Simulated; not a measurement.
Given this structure, the input geometry of an electronic-structure calculation (not necessarily at equilibrium); the starting structure was generated, so it need not be a known form of this composition, written in its standard cell:

Space group Fm-3m (No. 225). a = 4.691 Å, b = 4.691 Å, c = 4.691 Å, α = 90.00°, β = 90.00°, γ = 90.00°
```json
{"atom": "Sc", "site": "4a", "symmetry": "m-3m", "x": "0.0000", "y": "0.0000", "z": "0.0000"}
```

Q: Predict the [110] zone-axis pattern (80 kV, kinematic, B = 1 Å²).

A: The spots form a centred rectangular net with both shortest vectors at d = 2.71 Å, 70.5° apart. They are -1 1 -1 and -1 1 1. The pattern has symmetry 2mm. The lattice centring (F) removes all reflections that break h + k = 2n, h + l = 2n.

Strongest reflections with d > 0.83 Å, one of each family (|F|² from tabulated Gaussian fits of the electron scattering factors, times a small damping for the curvature of the Ewald sphere):

```tsv
hkl	d (Å)	I (strongest = 100)
1 -1 1	2.708	100
0 0 2	2.345	73
2 -2 0	1.658	32
1 -1 3	1.414	20
2 -2 2	1.354	18
0 0 4	1.173	11
```

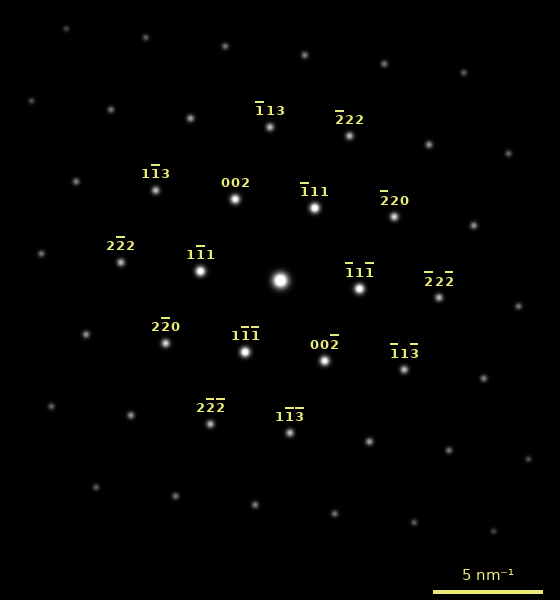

Calculated pattern, seen from the source side with [110] pointing towards the source.

Time and hardware: the calculation behind this took 2.3 s of wall time on 2 threads of Intel Xeon Platinum 8488C (Sapphire Rapids). The host was shared with other jobs. The program was a development build.
